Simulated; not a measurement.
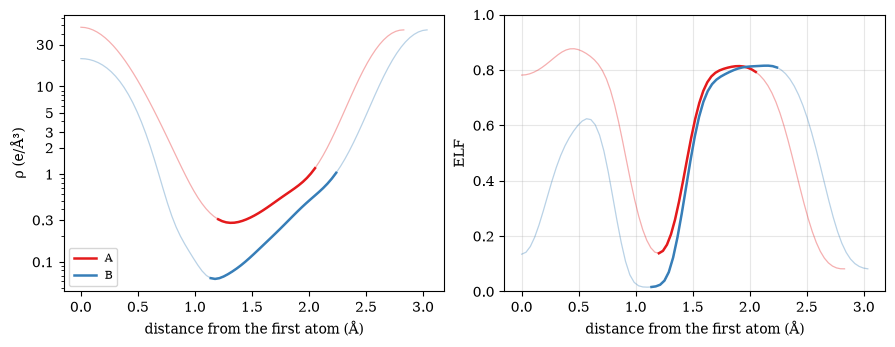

The picture shows: NaLuSe2. Valence electron density and electron localisation function along straight lines between neighbouring atoms. Thin, pale parts lie inside the atomic spheres.

Space group R-3m; started from the NaFeO2 prototype, which need not be the ambient phase.

Level of theory: DFT r2SCAN, scalar-relativistic, plane waves, PAW.

Core electrons are frozen (PAW), and the valence fields are smoothed inside the atomic spheres.

**Which curve belongs to which contact (Lu–Se and Na–Se)? The first atom named is at distance zero.**

Curve A: Lu–Se (2.83 Å): the density is about 0.29 e/Å³ at the midpoint; the ELF is about 0.40 at the midpoint. Curve B: Na–Se (3.03 Å): ρ is about 0.12 e/Å³ halfway, with its minimum of 0.06 e/Å³ about 1.2 Å from Na; the ELF is about 0.55 at the midpoint; an ionic contact with no shared pair.

The r2SCAN single point behind this (4 atoms in its input) needed 54 s of wall time on 2 threads of Arm Neoverse V2, with a peak memory of 0.9 GiB. The host was shared, so the time is rough. The program was a development build.
